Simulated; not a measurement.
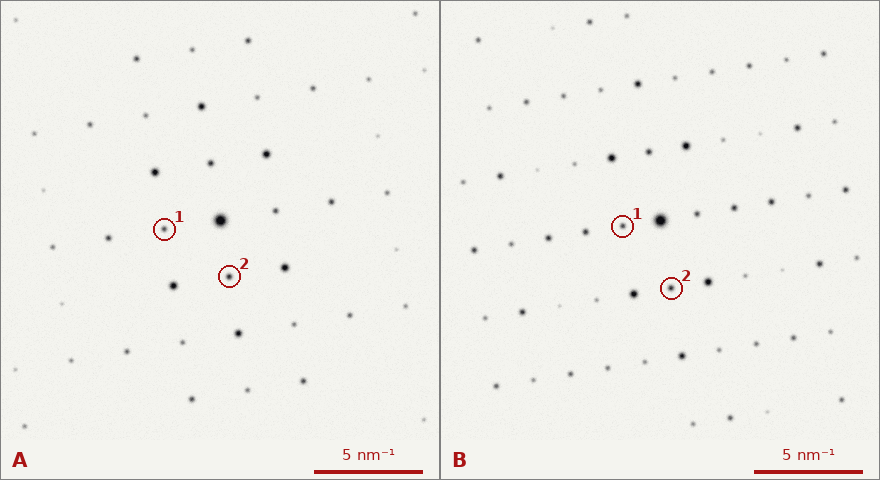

Kinematic electron diffraction patterns (200 kV, B = 0.5 Å², same scale) along [110] of the run's own cell, for the start and the end of one relaxation of Bi2Te with the program, DFT r2SCAN, scalar-relativistic, plane waves, PAW. k mesh 8×8×6. The start is a generated model structure, and the relaxation ends in the nearest stationary point of its symmetry, not necessarily the ground state. Spot 1 is 0 0 -2 and spot 2 is -1 1 0 in both.

Start structure:

```yaml
crystal:
  lattice:
    - [5.27253, 0.00000, 0.00000]
    - [0.00000, 5.27253, 0.00000]
    - [0.00000, 0.00000, 7.59041]
  atoms:
    - { symbol: Bi, position: [0.00000, 0.50000, 0.20300] }
    - { symbol: Bi, position: [0.00000, 0.50000, 0.70300] }
    - { symbol: Bi, position: [0.50000, 0.00000, 0.29700] }
    - { symbol: Bi, position: [0.50000, 0.00000, 0.79700] }
    - { symbol: Te, position: [0.00000, 0.00000, 0.00000] }
    - { symbol: Te, position: [0.50000, 0.50000, 0.50000] }
```

Q: Which pattern belongs to the start structure, and which to the relaxed one?

A: A is the start: its cell gives d(1) = 3.795 Å, d(2) = 3.728 Å and an angle of 90.0°. B is the relaxed structure, with d(1) = 5.694 Å (+50.0 %), d(2) = 3.111 Å (-16.6 %) and 90.0°.

Q: Name reflections whose intensity changes strongly on relaxation.

A: 1 -1 4 comes into sight; 0 0 6 goes from 5.1 to 29 % of the strongest spot; 2 -2 -6 goes from 3.1 to 10 % of the strongest spot.

Q: What did the relaxation do to the structure and the energy?

A: The volume changed by +4.4 % to 36.73 Å³ an atom; with the mean shift removed, the atoms moved by up to 0.09 Å relative to the cell (Bi most); the space group stayed P4_2/nmc (No. 137); the free energy fell by 330 meV an atom. Relaxed cell: a = 4.399 Å, b = 4.399 Å, c = 11.388 Å, α = 90.00°, β = 90.00°, γ = 90.00°.

Time and hardware: the r2SCAN cell relaxation behind this (6 atoms in its input) took 15 min (wall time) on one thread of Intel Xeon 6975P-C (Granite Rapids), with a peak memory of 1.4 GiB. The command was `dft run input.yaml --threads 1 --pin off --max-ram 3072MiB --backend cpu --events-out ev --progress --plain --runs-dir out`. The host was shared, so the time is rough. The program was a development build.
